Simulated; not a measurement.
Ga$_{2}$O$_{3}$: field-gradient calculation (part 2 of 2)

Ga$_{2}$O$_{3}$ (Pbcn, 20 atoms in the cell); DFT, PBE, plane waves, PAW, no spin polarisation; cutoff 700 eV, 3×5×5 k-mesh, Fermi–Dirac smearing of 0.02 eV.

Geometry of the input (Å; fractional positions):
```
6.9420  0.0000  0.0000
0.0000  4.7320  0.0000
0.0000  0.0000  4.8550
Ga 0.1172  0.7541  0.0347
Ga 0.6172  0.7459  0.9653
Ga 0.8828  0.7541  0.4653
Ga 0.3828  0.7459  0.5347
Ga 0.8828  0.2459  0.9653
Ga 0.3828  0.2541  0.0347
Ga 0.1172  0.2459  0.5347
Ga 0.6172  0.2541  0.4653
O  0.8473  0.6082  0.1034
O  0.3473  0.8918  0.8966
O  0.1527  0.6082  0.3966
O  0.6527  0.8918  0.6034
O  0.1527  0.3918  0.8966
O  0.6527  0.1082  0.1034
O  0.8473  0.3918  0.6034
O  0.3473  0.1082  0.3966
O  0.0000  0.0538  0.2500
O  0.5000  0.4462  0.7500
O  0.0000  0.9462  0.7500
O  0.5000  0.5538  0.2500
```

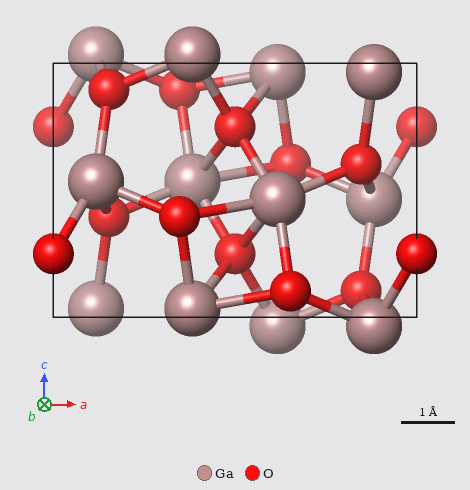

**Figure 1.** The structure (ball-and-stick view of the cell of the calculation, along the b axis).

### Output, continued
```
  k-point 1: bands = ["-7.8330", "-6.5916", "-6.0525", "-5.8883", "-5.4867", "-5.3557", "-5.3518", "-5.2457", "-5.1990", "-4.9964", "-4.9202", "-4.9197", "-0.2149", "-0.2088", "-0.2012", "-0.1153", "-0.0831", "-0.0355", "-0.0235", "-0.0210", "0.0146", "0.0409", "0.0483", "0.0524", "0.1091", "0.1223", "0.1421", "0.1538", "0.1656", "0.2416", "0.2579", "0.3180", "0.3208", "0.3868", "0.3960", "0.3972", "0.4093", "0.4107", "0.4392", "0.4487", "0.4639", "0.4971", "0.5115", "0.5418", "0.5671", "0.8073", "0.8677", "0.9029", "1.0130", "1.4243", "1.5252", "1.6055", "4.9644", "5.3226", "5.4815", "5.9963", "6.0358", "6.6420", "6.9522", "7.1596", "7.2906", "7.2950", "7.9943", "8.3368", "8.3906", "8.4414", "8.8916", "9.1125", "9.4763", "9.9788", "10.1685", "10.2393", "10.4453", "10.5268", "10.9475", "11.0235", "11.1229", "11.4785", "11.6556", "11.8223", "12.0537", "12.1298", "12.1676", "12.4016", "12.4181", "12.4630", "12.4709", "12.5889", "17.7055", "20.2283", "20.4592", "20.6675", "20.9125", "21.5751", "21.6738", "22.0704", "23.2645", "23.5276", "23.5636", "23.6074", "23.7341", "23.7533", "24.4125", "24.6802", "25.0564", "25.3871", "25.4724", "25.4780"]
  k-point 2: bands = ["-7.3875", "-6.7375", "-6.2225", "-5.7134", "-5.6872", "-5.4627", "-5.4181", "-5.3822", "-5.1360", "-5.0109", "-4.9696", "-4.9400", "-0.1913", "-0.1775", "-0.1344", "-0.1073", "-0.0862", "-0.0702", "-0.0689", "-0.0327", "0.0322", "0.0677", "0.0771", "0.1111", "0.1214", "0.1339", "0.1342", "0.1502", "0.2008", "0.2159", "0.2387", "0.2791", "0.3540", "0.3604", "0.3645", "0.3980", "0.4026", "0.4033", "0.4079", "0.4185", "0.5113", "0.5184", "0.5459", "0.5701", "0.6566", "0.6711", "0.7208", "0.9071", "1.1370", "1.4104", "1.4113", "1.4261", "5.2643", "5.4529", "5.4874", "5.9249", "6.1375", "6.5809", "7.1309", "7.4416", "7.5769", "7.8712", "8.0785", "8.5054", "8.5206", "8.6717", "8.9401", "9.2799", "9.3868", "9.6763", "9.8928", "9.9281", "10.2615", "10.4202", "11.0128", "11.0974", "11.1172", "11.4518", "11.4785", "11.5450", "11.6202", "11.7602", "12.0764", "12.1824", "12.2546", "12.4062", "12.6023", "12.6324", "19.1485", "19.8110", "20.2895", "20.5117", "20.9060", "21.0982", "21.8752", "22.0712", "23.4950", "23.7124", "23.8335", "23.9009", "24.1376", "24.2047", "24.4015", "24.7410", "24.8424", "24.9084", "25.0702", "25.3185"]
  k-point 17: bands = ["-6.6969", "-6.3145", "-6.2464", "-6.2131", "-5.7099", "-5.6851", "-5.6530", "-5.4245", "-5.1939", "-5.1092", "-5.0573", "-4.9646", "-0.1504", "-0.1386", "-0.1065", "-0.0569", "-0.0538", "-0.0470", "-0.0295", "-0.0082", "0.0096", "0.0346", "0.0445", "0.0674", "0.0983", "0.1066", "0.1187", "0.1319", "0.2052", "0.2089", "0.2327", "0.2550", "0.3393", "0.3460", "0.3705", "0.3744", "0.4020", "0.4210", "0.4278", "0.4403", "0.4698", "0.4777", "0.4900", "0.5156", "0.5412", "0.5567", "0.6000", "0.6071", "1.2385", "1.2537", "1.3402", "1.3826", "5.6409", "5.7785", "5.9705", "6.0548", "6.7400", "6.9548", "6.9568", "7.4876", "7.8767", "8.1165", "8.3054", "8.4427", "8.4745", "8.7748", "8.9604", "9.1861", "9.6653", "9.7039", "9.8668", "10.1005", "10.3788", "10.5166", "10.6674", "10.7210", "10.9073", "11.1786", "11.2505", "11.4198", "11.6463", "11.8136", "11.8875", "11.9924", "12.1898", "12.3791", "12.4787", "12.5573", "20.3733", "20.5302", "20.6680", "20.8681", "20.9792", "21.0907", "21.4231", "21.5782", "22.1258", "22.1953", "22.6796", "22.7168", "23.6571", "23.9760", "24.3926", "24.4244", "25.6546", "25.8172", "25.9775", "26.1828"]
--- Löwdin populations: 20 sites ---
  site symbol       q [e]
     0     Ga     11.9545
     1     Ga     11.9545
     2     Ga     11.9545
     3     Ga     11.9545
     4     Ga     11.9545
     5     Ga     11.9545
     6     Ga     11.9545
     7     Ga     11.9545
     8      O      6.6491
     9      O      6.6491
    10      O      6.6491
    11      O      6.6491
    12      O      6.6491
    13      O      6.6491
    14      O      6.6491
    15      O      6.6491
    16      O      6.6524
    17      O      6.6524
    18      O      6.6524
    19      O      6.6524
  spilling = 0.003190 (of n_electrons = 176.000000)
```

### File populations.tsv
```
# site	symbol	l	j	q
# orbitals = lowdin
# n_electrons = 176.000000
# spilling = 0.003190
0	Ga	0_4S	-	0.677964
0	Ga	1_4P	-	1.289678
0	Ga	2_3D	-	9.986881
1	Ga	0_4S	-	0.677964
1	Ga	1_4P	-	1.289678
1	Ga	2_3D	-	9.986881
2	Ga	0_4S	-	0.677964
2	Ga	1_4P	-	1.289678
2	Ga	2_3D	-	9.986881
3	Ga	0_4S	-	0.677964
3	Ga	1_4P	-	1.289678
3	Ga	2_3D	-	9.986881
4	Ga	0_4S	-	0.677964
4	Ga	1_4P	-	1.289678
4	Ga	2_3D	-	9.986881
5	Ga	0_4S	-	0.677964
5	Ga	1_4P	-	1.289678
5	Ga	2_3D	-	9.986881
6	Ga	0_4S	-	0.677964
6	Ga	1_4P	-	1.289678
6	Ga	2_3D	-	9.986881
7	Ga	0_4S	-	0.677964
7	Ga	1_4P	-	1.289678
7	Ga	2_3D	-	9.986881
8	O	0_2S	-	1.620173
8	O	1_2P	-	5.028936
9	O	0_2S	-	1.620173
9	O	1_2P	-	5.028936
10	O	0_2S	-	1.620173
10	O	1_2P	-	5.028936
11	O	0_2S	-	1.620173
11	O	1_2P	-	5.028936
12	O	0_2S	-	1.620173
12	O	1_2P	-	5.028936
13	O	0_2S	-	1.620173
13	O	1_2P	-	5.028936
14	O	0_2S	-	1.620173
14	O	1_2P	-	5.028936
15	O	0_2S	-	1.620173
15	O	1_2P	-	5.028936
16	O	0_2S	-	1.619942
16	O	1_2P	-	5.032428
17	O	0_2S	-	1.619942
17	O	1_2P	-	5.032428
18	O	0_2S	-	1.619942
18	O	1_2P	-	5.032428
19	O	0_2S	-	1.619942
19	O	1_2P	-	5.032428
```

### File rho_z.tsv
```
# z_ang	rho[e/angstrom^3]
# format = dft-planar-average/11
# lattice	6.942000000	0.000000000	0.000000000
# lattice	0.000000000	4.732000000	0.000000000
# lattice	0.000000000	0.000000000	4.855000000
# sites	20
# site	31	0.813901835	3.568274543	0.168622027
# site	31	4.284901835	3.529725457	4.686377973
# site	31	6.128098165	3.568274543	2.258877973
# site	31	2.657098165	3.529725457	2.596122027
# site	31	6.128098165	1.163725457	4.686377973
# site	31	2.657098165	1.202274543	0.168622027
# site	31	0.813901835	1.163725457	2.596122027
# site	31	4.284901835	1.202274543	2.258877973
# site	8	5.881944254	2.878001258	0.501899898
# site	8	2.410944254	4.219998742	4.353100102
# site	8	1.060055746	2.878001258	1.925600102
# site	8	4.531055746	4.219998742	2.929399898
# site	8	1.060055746	1.853998742	4.353100102
# site	8	4.531055746	0.512001258	0.501899898
# site	8	5.881944254	1.853998742	2.929399898
# site	8	2.410944254	0.512001258	1.925600102
# site	8	0.000000000	0.254369301	1.213750000
# site	8	3.471000000	2.111630699	3.641250000
# site	8	0.000000000	4.477630699	3.641250000
# site	8	3.471000000	2.620369301	1.213750000
0.000000	1.976900e0
0.107889	1.930649e0
0.215778	1.771084e0
0.323667	1.500190e0
0.431556	1.199193e0
0.539444	9.587934e-1
0.647333	8.078742e-1
0.755222	7.266686e-1
0.863111	6.873130e-1
0.971000	6.718937e-1
1.078889	6.695451e-1
1.186778	6.712048e-1
1.294667	6.704205e-1
1.402556	6.696553e-1
1.510444	6.773800e-1
1.618333	7.031241e-1
1.726222	7.604727e-1
1.834111	8.727698e-1
1.942000	1.067984e0
2.049889	1.346744e0
2.157778	1.645998e0
2.265667	1.866728e0
2.373556	1.965857e0
2.481444	1.965857e0
2.589333	1.866728e0
2.697222	1.645998e0
2.805111	1.346744e0
2.913000	1.067984e0
3.020889	8.727698e-1
3.128778	7.604727e-1
3.236667	7.031241e-1
3.344556	6.773800e-1
3.452444	6.696553e-1
3.560333	6.704205e-1
3.668222	6.712048e-1
3.776111	6.695451e-1
3.884000	6.718937e-1
3.991889	6.873130e-1
4.099778	7.266686e-1
4.207667	8.078742e-1
4.315556	9.587934e-1
4.423444	1.199193e0
4.531333	1.500190e0
4.639222	1.771084e0
4.747111	1.930649e0
```

### File v_z.tsv
```
# z_ang	v_es[eV]	v_tot[eV]
# format = dft-planar-average/11
# xc	pbe
# density_cutoff_ev	2800
# datasets	Ga=:simpson_from_first_knot:soft	O=:simpson_from_first_knot:soft
# lattice	6.942000000	0.000000000	0.000000000
# lattice	0.000000000	4.732000000	0.000000000
# lattice	0.000000000	0.000000000	4.855000000
# sites	20
# site	31	0.813901835	3.568274543	0.168622027
# site	31	4.284901835	3.529725457	4.686377973
# site	31	6.128098165	3.568274543	2.258877973
# site	31	2.657098165	3.529725457	2.596122027
# site	31	6.128098165	1.163725457	4.686377973
# site	31	2.657098165	1.202274543	0.168622027
# site	31	0.813901835	1.163725457	2.596122027
# site	31	4.284901835	1.202274543	2.258877973
# site	8	5.881944254	2.878001258	0.501899898
# site	8	2.410944254	4.219998742	4.353100102
# site	8	1.060055746	2.878001258	1.925600102
# site	8	4.531055746	4.219998742	2.929399898
# site	8	1.060055746	1.853998742	4.353100102
# site	8	4.531055746	0.512001258	0.501899898
# site	8	5.881944254	1.853998742	2.929399898
# site	8	2.410944254	0.512001258	1.925600102
# site	8	0.000000000	0.254369301	1.213750000
# site	8	3.471000000	2.111630699	3.641250000
# site	8	0.000000000	4.477630699	3.641250000
# site	8	3.471000000	2.620369301	1.213750000
0.000000	4.409063e0	-9.249919e0
0.107889	4.506626e0	-9.082465e0
0.215778	4.645900e0	-8.780995e0
0.323667	4.772538e0	-8.433553e0
0.431556	5.208922e0	-7.731247e0
0.539444	5.897551e0	-6.759073e0
0.647333	6.629231e0	-5.745582e0
0.755222	7.475730e0	-4.633519e0
0.863111	8.411253e0	-3.469295e0
0.971000	9.348399e0	-2.346253e0
1.078889	1.021395e1	-1.330983e0
1.186778	1.076017e1	-7.126664e-1
1.294667	1.055882e1	-9.381065e-1
1.402556	9.796168e0	-1.817069e0
1.510444	8.884681e0	-2.898986e0
1.618333	7.937863e0	-4.050882e0
1.726222	7.036144e0	-5.202990e0
1.834111	6.254912e0	-6.259493e0
1.942000	5.543430e0	-7.255918e0
2.049889	4.940133e0	-8.136695e0
2.157778	4.692436e0	-8.631256e0
2.265667	4.585871e0	-8.929844e0
2.373556	4.436786e0	-9.203462e0
2.481444	4.436786e0	-9.203462e0
2.589333	4.585871e0	-8.929844e0
2.697222	4.692436e0	-8.631256e0
2.805111	4.940133e0	-8.136695e0
2.913000	5.543430e0	-7.255918e0
3.020889	6.254912e0	-6.259493e0
3.128778	7.036144e0	-5.202990e0
3.236667	7.937863e0	-4.050882e0
3.344556	8.884681e0	-2.898986e0
3.452444	9.796168e0	-1.817069e0
3.560333	1.055882e1	-9.381065e-1
3.668222	1.076017e1	-7.126664e-1
3.776111	1.021395e1	-1.330983e0
3.884000	9.348399e0	-2.346253e0
3.991889	8.411253e0	-3.469295e0
4.099778	7.475730e0	-4.633519e0
4.207667	6.629231e0	-5.745582e0
4.315556	5.897551e0	-6.759073e0
4.423444	5.208922e0	-7.731247e0
4.531333	4.772538e0	-8.433553e0
4.639222	4.645900e0	-8.780995e0
4.747111	4.506626e0	-9.082465e0
```

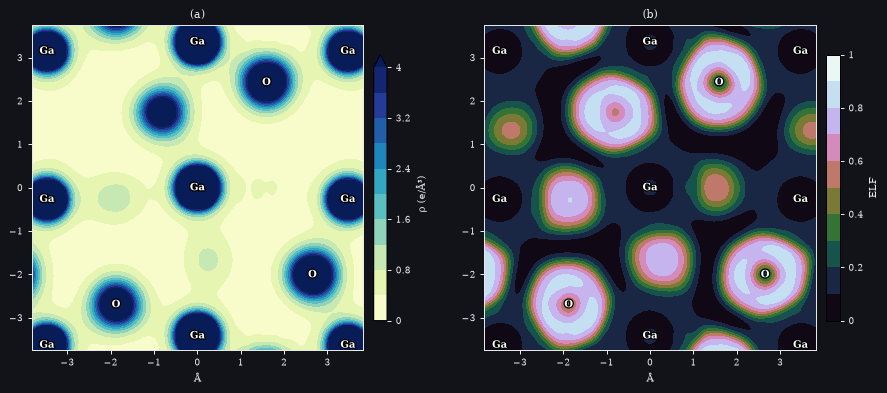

**Figure 2.** (a) valence electron density; (b) electron localisation function on the (011̄) plane of the conventional cell. The plane passes through Ga and O nuclei. Ga–O (1.85 Å): ρ is about 0.81 e/Å³ halfway; the ELF is about 0.35 at the midpoint. Ga–O (2.02 Å): ρ is about 0.55 e/Å³ halfway; the ELF is about 0.25 at the midpoint. Away from the nuclei the density in this plane falls to 0.08 e/Å³ at its lowest. Core electrons are frozen (PAW), so the fields are smoothed inside the atomic spheres.

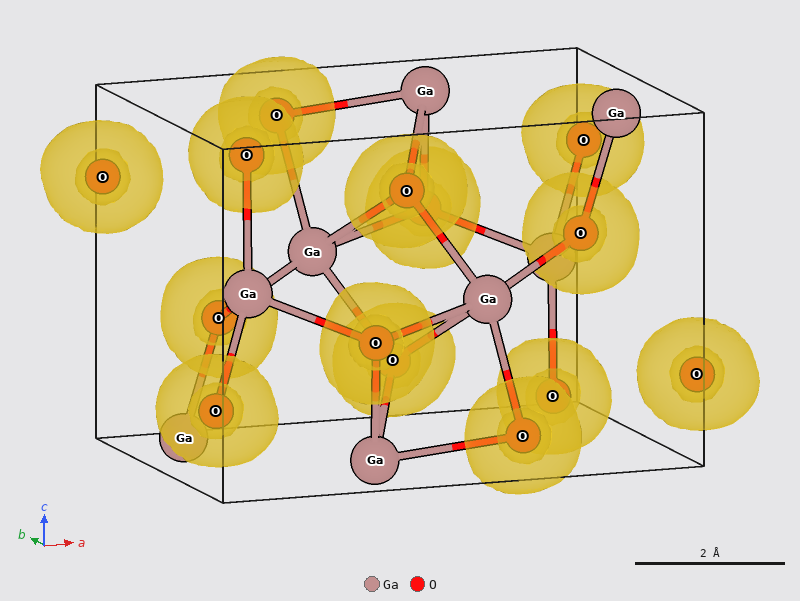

**Figure 3.** Isosurface of the electron localisation function at 0.7 (yellow), seen slightly off an axis. Only the valence region is drawn (cores and ρ < 0.01 e/Å³ removed). Sticks mark near contacts. The outline is the cell set on symmetry axes. Along the contacts the grid gives the following. Ga–O (1.84 Å): the ELF is about 0.35 at the midpoint. Ga–O (1.90 Å): the ELF is about 0.35 at the midpoint.

### Summary

```tsv
quantity	value
outcome	converged
space group (tolerance 0.01 Å)	Pbcn (60)
electrons treated	176
free energy	−37072.4752 eV
Fermi energy	14.822 eV
gap on the k-point mesh	4.33 eV
pressure	65.28 GPa
field gradient V_zz (10²¹ V/m²)	Ga 3.96, Ga 3.96, Ga 3.96, Ga 3.96, Ga 3.96, Ga 3.96, Ga 3.96, Ga 3.96 (the first 8 of 20 sites)
largest force (length of the vector), held atoms and coordinates included	0.019 eV/Å
wall time	42 s
peak memory	0.89 GiB
```

### Remarks

Settings chosen away from the usual ones: scf.algorithm = "density_mixing", scf.mixing.algorithm = "msr1", scf.mixing.beta = 0.3, scf.mixing.ndim = 8, basis.ecutwfc = "700 eV". The cell is under a pressure of 65 GPa at this level, so it is not at its equilibrium volume.

Hardware: one thread of AMD EPYC 9R14 (Zen 4). The host was shared, and the program was a development build.
